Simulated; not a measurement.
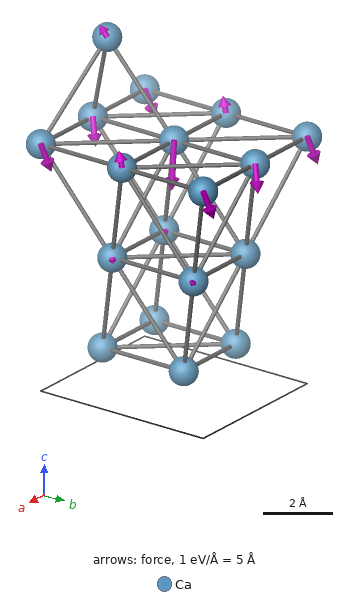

Starting geometry of a slab of composition Ca with the computed forces as purple arrows. Style: ball-and-stick. Shown: the cell of the calculation, outlined in the plane, without the vacuum, slightly off an axis.

It is Ca on Ca(111), set down by a guess. The run was meant to prepare an end point of a later path (adatom hop) calculation, from a guessed geometry; whether the relaxed structure still is that end point isn't judged here. 4 atoms are held fixed.

Theory: DFT PBE, scalar-relativistic, plane waves, PAW. Set-up: plane-wave cutoff 420 eV; k-point mesh 3 × 3 × 1; occupations gaussian; smearing width 0.05 eV; no spin polarisation; atoms relaxed in a fixed cell; force threshold 0.03 eV/Å; at most 60 steps.

What follows when this structure is relaxed?

It isn't relaxed: the largest force vector, on a Ca atom, is 0.30 eV/Å. The final displacements follow the starting forces only in part (cosine between the two patterns 0.69). After 3 geometry steps the energy has fallen by 0.130 eV per cell of the calculation. The largest force component goes from 0.3 to 0.016 eV/Å. The atom that moves furthest is a Ca atom (0.43 Å along the normal (−c)). The lattice vectors keep their values. Among the contacts that change: Ca–Ca 3.946 → 3.751 Å, Ca–Ca 3.946 → 3.773 Å, Ca–Ca 3.946 → 3.798 Å, Ca–Ca 3.946 → 3.833 Å.

Limits of the set-up: the periodic images lie only 7.9 Å apart, so the values are limited by the cell's size.

Time and hardware: the PBE relaxation behind this (13 atoms in its input) took 45 s (wall time) on 4 threads of Intel Xeon Platinum 8488C (Sapphire Rapids), with a peak memory of 2 GiB. Launch command: `dft run input.yaml --threads 4 --pin off --max-ram 10240MiB --backend cpu --events-out ev --progress --plain --runs-dir out`. The host was shared, and the program was a development build.
